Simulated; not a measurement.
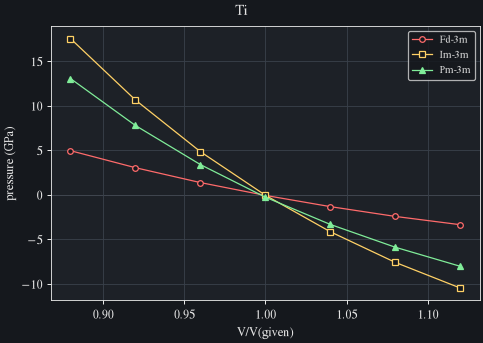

**Figure.** Pressure against V/V(given), with one curve for each structure, for Ti.

Settings that differ: Fd-3m: k mesh 11×11×11; Im-3m: k mesh 15×15×15; Pm-3m: k mesh 14×14×14; V(given) differs: Fd-3m 21.18 Å³/atom, Im-3m 16.60 Å³/atom, Pm-3m 17.57 Å³/atom.

The fitted equilibrium volumes, smallest first, are Im-3m 16.52, Pm-3m 17.45, Fd-3m 20.94 Å³/atom. The fitted bulk moduli, smallest first, are Fd-3m 36, Pm-3m 86, Im-3m 113 GPa. For Fd-3m, the pressure falls from 4.97 GPa at V/V(given) 0.88 to −3.34 GPa at 1.12, and changes sign near 1.00. For Im-3m, the pressure falls from 17.56 GPa at V/V(given) 0.88 to −10.45 GPa at 1.12, and changes sign near 1.00. For Pm-3m, the pressure falls from 13.07 GPa at V/V(given) 0.88 to −8.01 GPa at 1.12, and changes sign near 1.00.

Method: plane-wave DFT, scalar-relativistic PAW made under PBE with cores redone for the functional, no dispersion; the given relaxed cell is scaled uniformly, energy at zero smearing counts from the unscaled cell, pressure at the given Fermi-Dirac smearing is positive in compression. Level: PBEsol, no spin polarisation.

wave cutoff 420 eV; smearing width 0.1 eV.

Input of one of the runs behind the figure:
```
crystal:
  lattice:
    - [-1.5852988739, 1.5852988739, 1.5852988739]
    - [1.5852988739, -1.5852988739, 1.5852988739]
    - [1.5852988739, 1.5852988739, -1.5852988739]
  atoms:
    - { symbol: Ti, position: [0.0, 0.0, 0.0] }
hamiltonian:
  xc: pbesol
  pseudopotentials:
    kind: paw
    paw:
      Ti: "pseudopotentials/Ti.paw"
basis:
  ecutwfc: 420
  fft_grid_basis: typed
kpoints:
  mp_grid: { grid: [15, 15, 15], shift: [0, 0, 0] }
magnetization:
  spin_polarized: false
scf:
  occupations: { method: fermi_dirac, width: 0.1 }
  lower_state_search: "off"
output:
  stress: true
```

Timing: 21 timed runs behind this (PBEsol equation of state) needed 0.64 to 1.4 s of wall time each (median 0.83 s), on 2 threads of Arm Neoverse V1 or Arm Neoverse V2. The hosts were shared, and the program was a development build.
